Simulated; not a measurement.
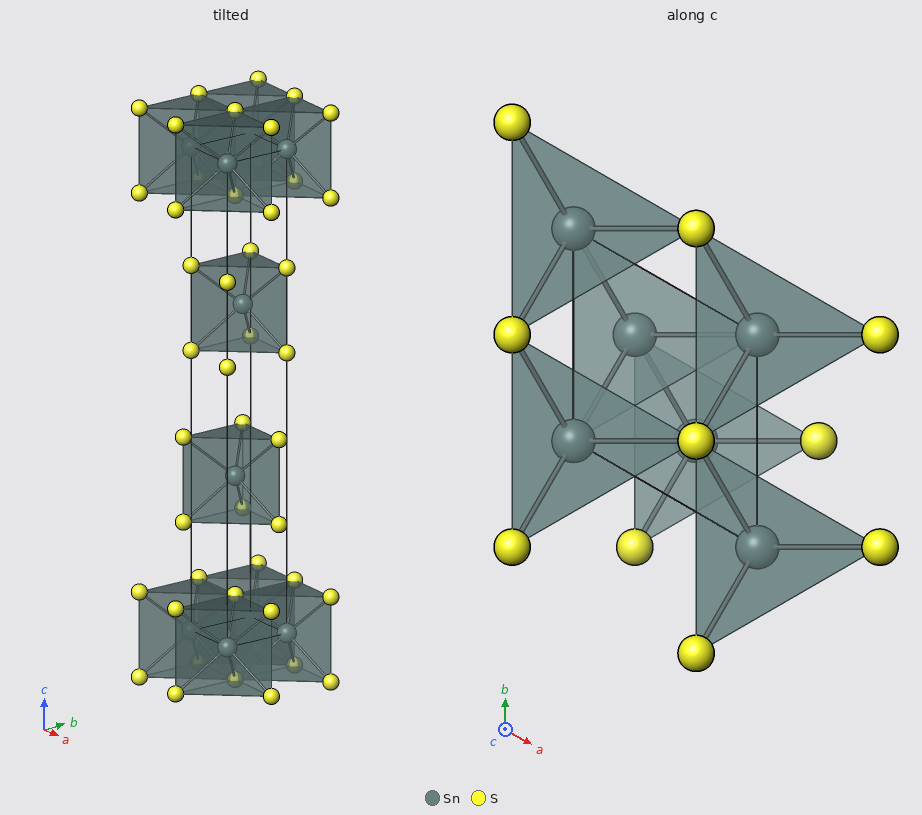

Shown here is a polyhedral view of the crystal, taken slightly off an axis and along the c axis. The conventional unit cell is outlined; an atom on or near a face, edge or corner is repeated at each equivalent position. A few atoms beyond the faces are included.

SnS2, space group R3m (No. 160), a = 3.58 Å, b = 3.58 Å, c = 18.24 Å, α = 90.00°, β = 90.00°, γ = 120.00°.

Computed with G0W0 on HSE06, plane waves, PAW. Settings: a cutoff energy of 420 eV, k-points about 0.51 Å⁻¹ apart, no spin polarisation.

Question: Is the electronic structure metallic or gapped?

Answer: A semiconductor with a GW gap of 1.63 eV on the k-mesh; by the Kohn–Sham levels that the GW step starts from, with a gap of 1.45 eV, indirect; the smallest direct gap is 1.65 eV.

The cell started as a structure type filled with these elements by a generator (whether the compound takes this form wasn't checked). Earlier steps of the study may have refined or changed the cell and positions. It was run through an electronic-structure code as a DFT input.

Run time: the run behind this (3 atoms in its input) took 5.5 min on 2 threads of Intel Xeon Platinum 8488C (Sapphire Rapids). Launch command: `dft run input.yaml --threads 2 --pin off --max-ram 3686MiB --backend cpu --events-out ev --progress --plain --runs-dir out`. The host was shared, so the time is rough. The program was a development build.
